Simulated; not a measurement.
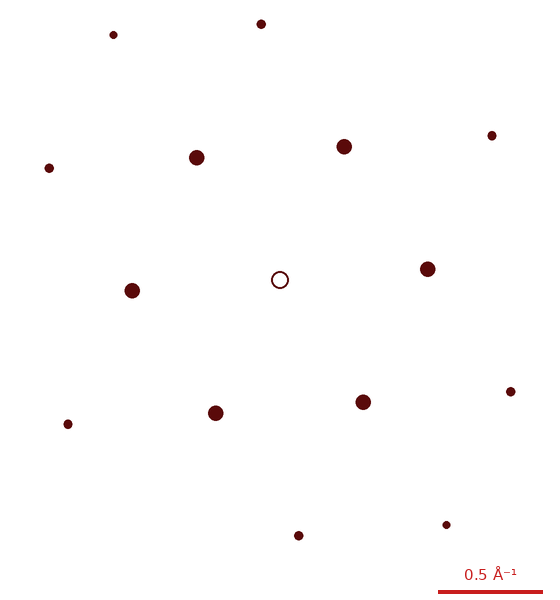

Kinematic zone-axis pattern, calculated for 120 keV electrons with B = 1 Å².

Candidate phases (model or computed cells):
A. Mo, space group Im-3m (No. 229), a = 3.160 Å
B. Cu, space group Im-3m (No. 229), a = 2.87 Å
C. Mo, space group Fm-3m (No. 225), a = 3.963 Å
D. Mo, space group Im-3m (No. 229), a = 3.15 Å

### Which candidate gives this pattern, and along which zone?

Candidate C (Mo), along [111] or an equivalent direction. The spots form a hexagonal net with both shortest vectors at d = 1.40 Å, 60.0° apart. They index as -2 2 0 and -2 0 2; no zone of the other candidates with indices up to 3 has this net.

Timing: 4 timed runs behind this needed 0.51 s to 2.7 min of wall time each, on 2 to 4 threads (processor not recorded). The program was a development build.
